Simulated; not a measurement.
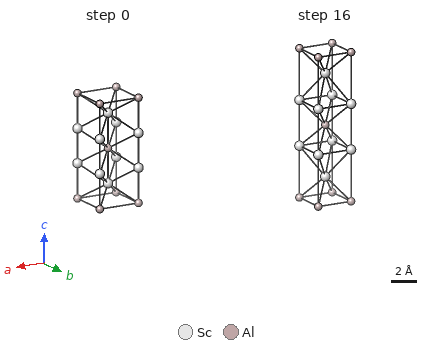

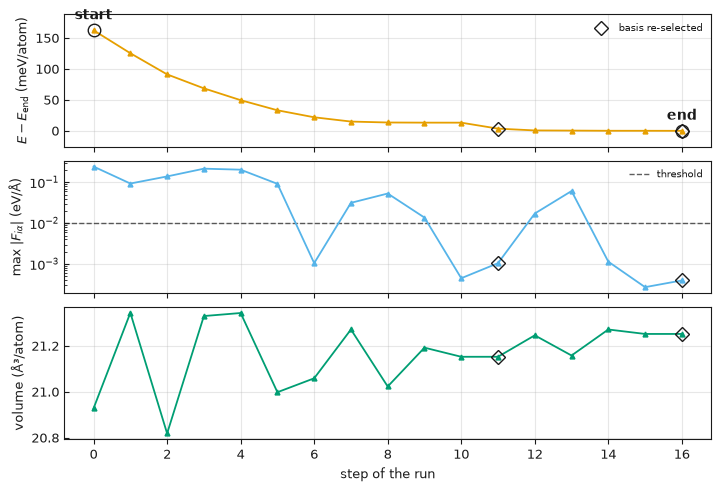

First and last geometry of a relaxation of solid Sc2Al (built on the MoSi2 (C11b) type), with the history of the run. Style: ball-and-stick. Shown: the conventional cell (2 times the calculation's cell), from a free direction. Lengths and directions refer to the drawn axes.

Case: MoSi2 (C11b) type (I4/mmm, No. 139).

The calculation used an electronic-structure code, DFT r2SCAN, scalar-relativistic, plane waves, PAW. Settings: plane-wave cutoff 500 eV; k-point mesh 18 × 18 × 18; occupations gaussian; smearing width 0.1 eV; no spin polarisation; cell and atoms relaxed; force threshold 0.01 eV/Å; at most 80 steps.

Question: What do the curves and the structures tell?

Answer: It converged. The largest moves relative to the cell, 0.15 Å, are those of Sc atoms. Al stays in place. Cell: a = b 3.713 → 3.143 Å (−15.3 %), c 9.108 → 12.907 Å (+41.7 %). Volume +1.5 %. Among the contacts that change: Al–Sc 3.051 → 4.475 Å, Sc–Sc 3.006 → 3.957 Å, Sc–Sc 3.713 → 3.143 Å, Sc–Sc 3.048 → 3.343 Å. Near contacts open, among them: Sc–Sc (3.01 → 3.96 Å). The space group stays I4/mmm (No. 139). After 14 accepted moves (16 points after the start) the energy has fallen by 163 meV per atom. The largest force component goes from 0.24 to 0.0004 eV/Å. Pressure: 1.20 GPa at the start and 0.00 GPa at the end. The SCF was repeated twice at an unchanged geometry on a basis and grid sized afresh for the cell, which shifted the energy by 9.7 meV per atom at most. The run took 21 min on 1 thread of Arm Neoverse V1 (shared host), peak memory 0.99 GiB.

```json
{"step": "0", "E − E(0), meV/atom": "0.00", "largest force component, eV/Å": "0.2440", "pressure, GPa": "1.20", "volume, Å³/atom": "20.928", "note": ""}
{"step": "1", "E − E(0), meV/atom": "-37.04", "largest force component, eV/Å": "0.0937", "pressure, GPa": "-0.20", "volume, Å³/atom": "21.344", "note": ""}
{"step": "2", "E − E(0), meV/atom": "-71.25", "largest force component, eV/Å": "0.1398", "pressure, GPa": "1.97", "volume, Å³/atom": "20.819", "note": ""}
{"step": "3", "E − E(0), meV/atom": "-93.81", "largest force component, eV/Å": "0.2165", "pressure, GPa": "-0.04", "volume, Å³/atom": "21.330", "note": ""}
{"step": "4", "E − E(0), meV/atom": "-112.93", "largest force component, eV/Å": "0.2045", "pressure, GPa": "0.15", "volume, Å³/atom": "21.343", "note": ""}
{"step": "5", "E − E(0), meV/atom": "-129.28", "largest force component, eV/Å": "0.0921", "pressure, GPa": "1.11", "volume, Å³/atom": "20.998", "note": ""}
{"step": "6", "E − E(0), meV/atom": "-140.61", "largest force component, eV/Å": "0.0011", "pressure, GPa": "0.77", "volume, Å³/atom": "21.059", "note": ""}
{"step": "7", "E − E(0), meV/atom": "-147.52", "largest force component, eV/Å": "0.0316", "pressure, GPa": "-0.13", "volume, Å³/atom": "21.272", "note": ""}
{"step": "8", "E − E(0), meV/atom": "-149.03", "largest force component, eV/Å": "0.0533", "pressure, GPa": "0.48", "volume, Å³/atom": "21.023", "note": ""}
{"step": "9", "E − E(0), meV/atom": "-149.27", "largest force component, eV/Å": "0.0137", "pressure, GPa": "-0.15", "volume, Å³/atom": "21.192", "note": ""}
{"step": "10", "E − E(0), meV/atom": "-149.31", "largest force component, eV/Å": "0.0004", "pressure, GPa": "0.01", "volume, Å³/atom": "21.153", "note": ""}
{"step": "11", "E − E(0), meV/atom": "-158.97", "largest force component, eV/Å": "0.0011", "pressure, GPa": "0.49", "volume, Å³/atom": "21.153", "note": "same geometry, new basis"}
{"step": "12", "E − E(0), meV/atom": "-161.86", "largest force component, eV/Å": "0.0173", "pressure, GPa": "0.10", "volume, Å³/atom": "21.246", "note": ""}
{"step": "13", "E − E(0), meV/atom": "-162.12", "largest force component, eV/Å": "0.0614", "pressure, GPa": "0.24", "volume, Å³/atom": "21.158", "note": ""}
{"step": "14", "E − E(0), meV/atom": "-162.40", "largest force component, eV/Å": "0.0011", "pressure, GPa": "-0.07", "volume, Å³/atom": "21.272", "note": ""}
{"step": "15", "E − E(0), meV/atom": "-162.43", "largest force component, eV/Å": "0.0003", "pressure, GPa": "0.00", "volume, Å³/atom": "21.252", "note": ""}
{"step": "16", "E − E(0), meV/atom": "-162.51", "largest force component, eV/Å": "0.0004", "pressure, GPa": "0.00", "volume, Å³/atom": "21.252", "note": "same geometry, new basis"}
```
